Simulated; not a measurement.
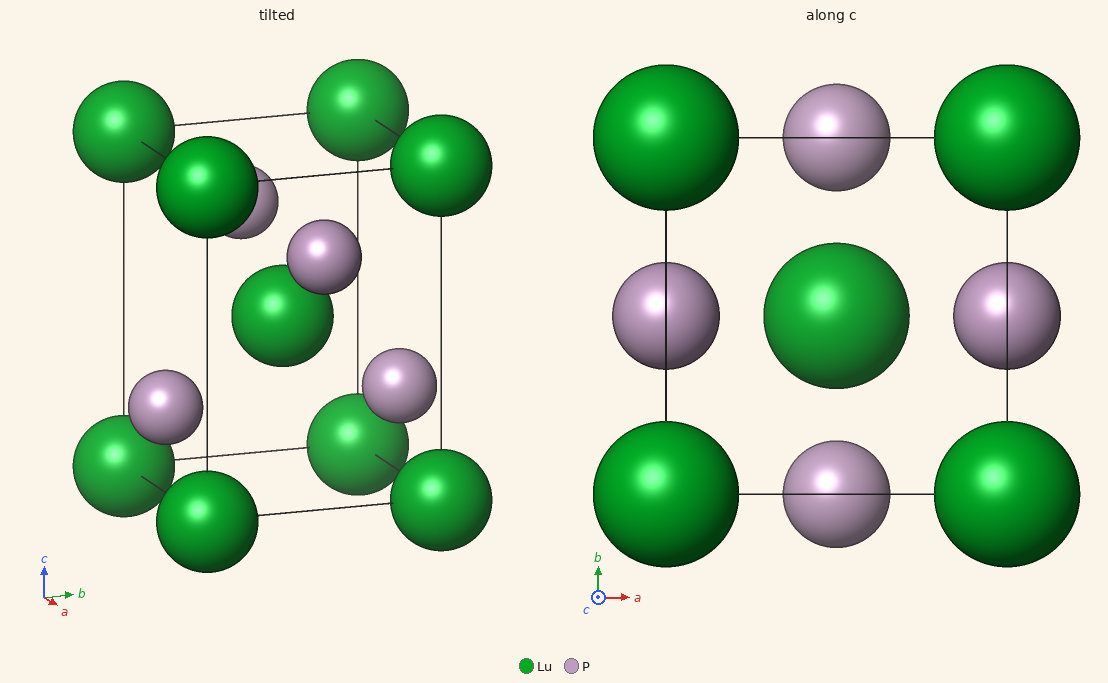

Crystal structure, spheres-only style, seen slightly off an axis and along the c axis. The wireframe shows the conventional unit cell.

LuP, space group Imm2 (No. 44), a = 4.243 Å, b = 4.437 Å, c = 6.137 Å, α = 90.00°, β = 90.00°, γ = 90.00°. Provenance: a structure type filled with these elements by a generator (whether the compound takes this form wasn't checked). The cell was then strained or its atoms displaced on purpose. It was the input of a calculation with the program.

This one geometry was computed with an electronic-structure code (DFT, plane waves, PAW) at three levels of theory: PBE, HSE06 and r2SCAN. It was relaxed with r2SCAN and then strained.

How does the band gap change with the level of theory?

PBE: a gap of 1.53 eV, direct; r2SCAN: a gap of 1.83 eV, direct; HSE06: a gap of 2.27 eV, direct.

Collect the results in a table.

| level | cutoff (eV) | k-mesh of the run's cell | gap (eV) | pressure (GPa) |
| --- | --- | --- | --- | --- |
| PBE | 420 | 8×8×8 | 1.53 | 0.6 |
| HSE06 | 420 | 6×6×6 | 2.27 | 0.9 |
| r2SCAN | 500 | 8×8×8 | 1.83 | -0.1 |

Gaps are taken on the k-mesh, the band path or extra points of each run.

Wall time of the runs with 2 atoms in the input: PBE single point, 7.9 s; r2SCAN single point, 22 s; HSE06 single point, 2.5 min. They ran on 4 threads of Arm Neoverse N1. The times give a sense of scale, and aren't a controlled comparison. The hosts were shared, and the program was a development build.
